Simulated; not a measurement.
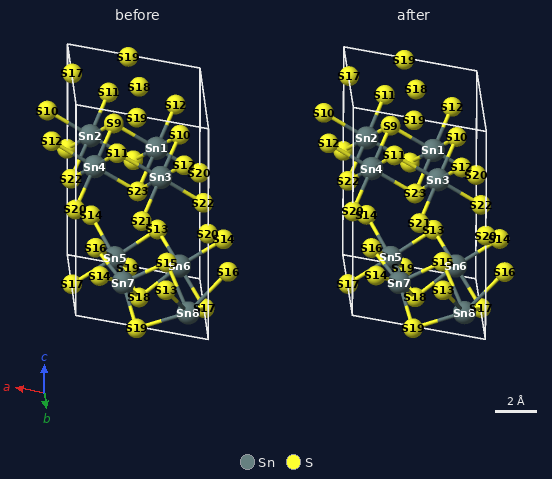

The structure of crystalline Sn$_{8}$S$_{15}$ (a generated structure, set up in P1) (coarse preliminary run) before (left) and after (right) a relaxation, at one scale.

Style: ball-and-stick. Shown: the cell of the calculation, from a free direction.

Case: 1 of 16 S atoms taken out at random, relaxed further on a centred mesh.

These are results of DFT PBE+D3(BJ), scalar-relativistic, plane waves, PAW, not measurements. Set-up: plane-wave cutoff 420 eV; k-point mesh 3 × 3 × 2; occupations gaussian; smearing width 0.1 eV; no spin polarisation; cell and atoms relaxed; force threshold 0.04 eV/Å; at most 25 steps.

Q: Summarise the run.

A: The energy falls by 1.5 meV per atom in 4 accepted moves (7 points after the start). The largest force component goes from 0.14 to 0.025 eV/Å. Pressure: 0.18 GPa at the start and 0.03 GPa at the end. The line search rejected the trial steps at points 1, 3 of the run, counted from 0. The SCF was repeated once at an unchanged geometry on a basis and grid sized afresh for the cell, which shifted the energy by less than 0.05 meV per atom at most. The largest move relative to the cell is that of S15, 0.094 Å along [2 −2 1]. By element the largest moves are S 0.094 Å, Sn 0.060 Å. The drawn cell changes as follows: a = b 7.259 → 7.312 Å (+0.7 %), c 11.656 → 11.523 Å (−1.1 %), α 89.1° → 88.6°, β 90.9° → 91.4°, γ 117.8° → 118.6°; the volume changes by −0.5 %. Some distances before and after: Sn8–S15 2.782 → 2.812 Å, Sn5–S14 2.584 → 2.608 Å, Sn2–S20 2.558 → 2.579 Å, Sn5–S18 2.534 → 2.553 Å. The space group stays Cm (No. 8).

Cost: the PBE+D3(BJ) cell relaxation behind this (23 atoms in its input) took 2.6 min (wall time) on 4 threads of Intel Xeon Platinum 8259CL (Skylake/Cascade Lake), with a peak memory of 1.8 GiB. The command was `dft run input.yaml --threads 4 --pin off --max-ram 9216MiB --backend cpu --events-out ev --progress --plain --runs-dir out`. The host was shared, and the program was a development build.
